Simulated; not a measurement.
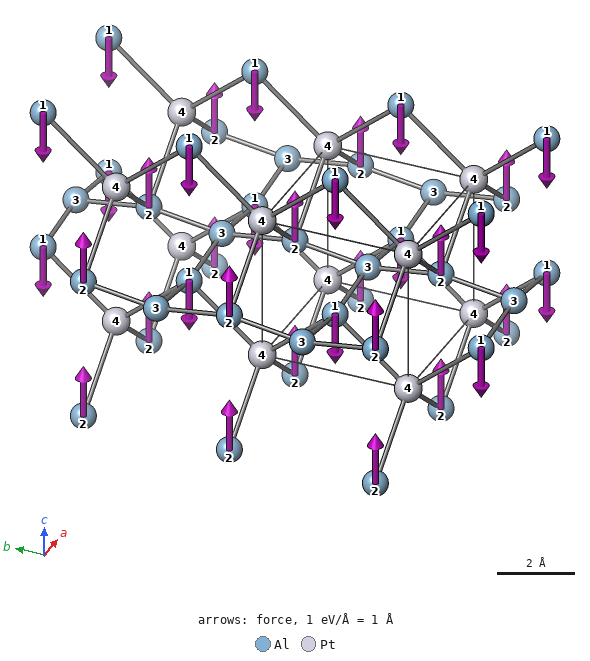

Starting geometry of crystalline Al$_{3}$Pt (a generated structure, set up in P-4m2) (coarse preliminary run) with the computed forces as purple arrows. A ball-and-stick model of the cell of the calculation, repeated 1 × 2 × 1 with one cell outlined, seen from a free direction.

Theory: DFT PBE, scalar-relativistic, plane waves, PAW.

Input
```yaml
crystal:
  lattice:
    - [4.19893071, 0.0, 0.0]
    - [0.0, 4.19893071, 0.0]
    - [0.0, 0.0, 4.09924056]
  atoms:
    - { symbol: Al, position: [0.0, 0.5, 0.42757325] }
    - { symbol: Al, position: [0.5, 0.0, 0.57242675] }
    - { symbol: Al, position: [0.5, 0.5, 0.5] }
    - { symbol: Pt, position: [0.0, 0.0, 0.0] }
basis:
  ecutwfc: 420
kpoints:
  mp_grid: { grid: [4, 4, 4] }
hamiltonian:
  xc: pbe
scf:
  occupations: { method: gaussian, width: 0.1 }
  lower_state_search: "off"
output:
  forces: true
  stress: true
  eigenvalues: true
relax:
  adjacent_minimum: "off"
  f_tol: 0.04
  max_steps: 70
  cell: { stress_tol: 0.4 }
```

Launched with:
```bash
dft run input.yaml --threads 1 --pin off --max-ram 2560MiB --backend cpu --events-out ev --progress --plain --runs-dir out
```

> Is this structure relaxed? If not, where do the atoms go?

It isn't relaxed: the largest force vector, on Al atoms, is 1.53 eV/Å. The atoms end up moving mostly along the starting forces (cosine between the two patterns 1.00). After 14 accepted moves (16 points after the start) the energy has fallen by 5.000 eV per cell of the calculation. Largest force component: 1.5 eV/Å at the start, under 0.0001 eV/Å at the end. Pressure: 21.25 GPa at the start and −0.02 GPa at the end. At 2 points the geometry stayed and the basis and grid were re-selected for the new cell (energy shift of 91.3 meV per cell of the calculation at most each time). The largest moves relative to the cell, 1.17 Å, are those of Al1 and Al2. Al2 goes along +c. Pt stays in place. The volume changes by −2.0 %, with a = b 4.199 → 5.088 Å (+21.2 %), c 4.099 → 2.737 Å (−33.2 %). Near-neighbour distances that change, for instance: Al1–Al3 4.343 → 2.889 Å, Pt4–Pt4 4.099 → 2.737 Å, Al1–Al1 4.099 → 2.737 Å, Al1–Al3 (another image) 2.120 → 2.889 Å. New near contacts form: Al1–Al3 (4.34 → 2.89 Å), Al2–Al3 (4.34 → 2.89 Å). Bond angles that change, for instance: Pt4–Al1–Pt4 100.3° → 180.0°, Al1–Pt4–Al1 100.3° → 180.0°, Al3–Al1–Al3 163.9° → 123.5°. The space group (tolerance 0.01 Å) goes from P-4m2 (No. 115) to P4/mmm (No. 123).

Limits of the set-up: the k-point mesh may be coarse for a cell with partly filled bands.

Timing: the PBE cell relaxation behind this (4 atoms in its input) took 87 s of wall time on one thread of Intel Xeon at 2.5 GHz (Skylake/Cascade Lake), with a peak memory of 0.37 GiB. The host was shared, so the time is rough. The program was a development build.
